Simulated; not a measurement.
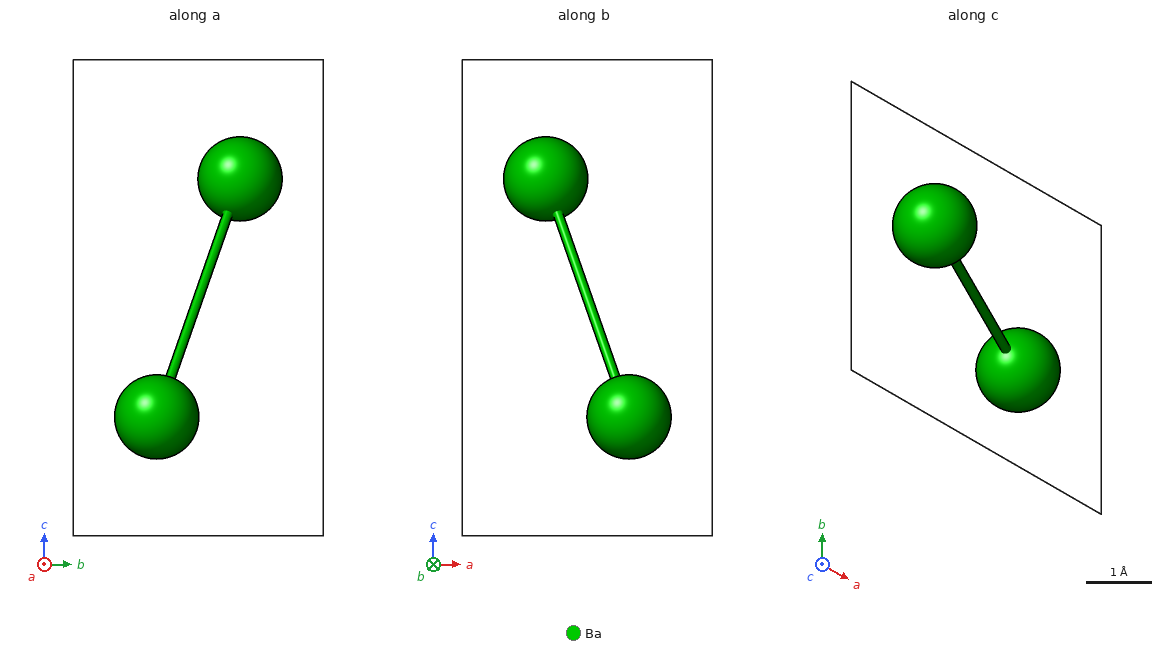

View along the a axis, along the b axis and along the c axis, drawn as a ball-and-stick model. Thin lines show the conventional unit cell, with boundary atoms drawn in all their periodic places.

Lattice parameters: a = 4.460 Å, b = 4.460 Å, c = 7.355 Å, α = 90.00°, β = 90.00°, γ = 120.00°.

Q: Put the structure into a table of Wyckoff sites.

A: Space group P6_3/mmc (No. 194).
```tsv
atom	site	x	y	z
Ba	2d	0.3333	0.6667	0.7500
```

The model was built from a random cell made by a generator, so it need not be a real form of the element. The geometry was optimised with the program, DFT PBE, scalar-relativistic, plane waves, PAW.

Run time: the PBE cell relaxation behind this (2 atoms in its input) needed 26 s of wall time on one thread of Arm Neoverse V2, with a peak memory of 0.46 GiB. The host was shared, and the program was a development build.
